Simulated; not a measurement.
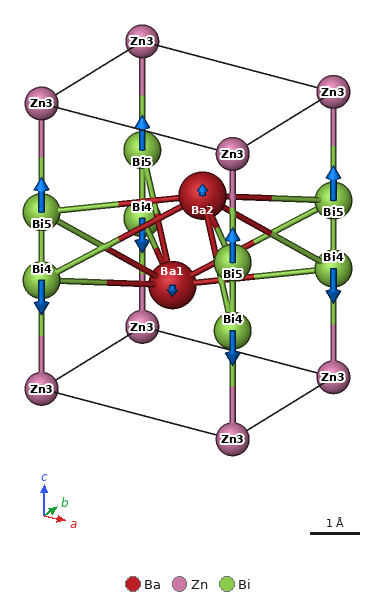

A relaxation of a crystal of Ba$_{2}$ZnBi$_{2}$ (built on the Rb2PdC2 type) (coarse preliminary run). The starting structure is drawn; blue arrows show the displacements (the part carried along by the change of the cell is left out), at their true length.

The picture is a ball-and-stick view of the cell of the calculation, seen slightly off an axis.

Case: Rb2PdC2 type (P-3m1, No. 164).

All numbers below come from an electronic-structure code, DFT PBE, scalar-relativistic, plane waves, PAW. Settings: plane-wave cutoff 420 eV; k-point mesh 3 × 3 × 4; occupations gaussian; smearing width 0.1 eV; no spin polarisation; cell and atoms relaxed; force threshold 0.04 eV/Å; at most 70 steps.

Atoms of which element are displaced furthest, and by how much?

Answer. Bismuth: up to 0.77 Å, against 0.26 Å for barium.

What happened in the run?

Answer. Over 15 accepted moves (17 points after the start) the energy falls by 14603 meV per atom. The largest force component goes from 240 to 0.037 eV/Å. The pressure goes from 98.47 to 0.21 GPa. At 2 points the geometry stayed and the basis and grid were re-selected for the new cell (energy shift of 85.0 meV per atom at most each time). The largest moves relative to the cell, 0.77 Å, are those of Bi4 and Bi5. Bi4 goes along −c. Largest moves by element: Bi 0.77 Å, Ba 0.26 Å. Zn stays in place. The volume changes by +34.8 %, with a = b 6.173 → 5.923 Å (−4.1 %), c 6.094 → 8.922 Å (+46.4 %). Near-neighbour distances that change, for instance: Bi4–Bi5 1.451 → 3.657 Å, Ba1–Bi5 4.128 → 5.320 Å, Zn3–Bi4 2.321 → 2.632 Å, Ba1–Bi4 3.619 → 3.445 Å. Near contacts open, among them: Bi4–Bi5 (1.45 → 3.66 Å). Bond angles that change, for instance: Ba2–Bi5–Zn3 80.0° → 83.0°. The space group stays P-3m1 (No. 164).

Time and hardware: the PBE cell relaxation behind this (5 atoms in its input) took 2.1 min of wall time on one thread of Arm Neoverse V1, with a peak memory of 0.53 GiB. Command: `dft run input.yaml --threads 1 --pin off --max-ram 2560MiB --backend cpu --events-out ev --progress --plain --runs-dir out`. The host was shared, and the program was a development build.
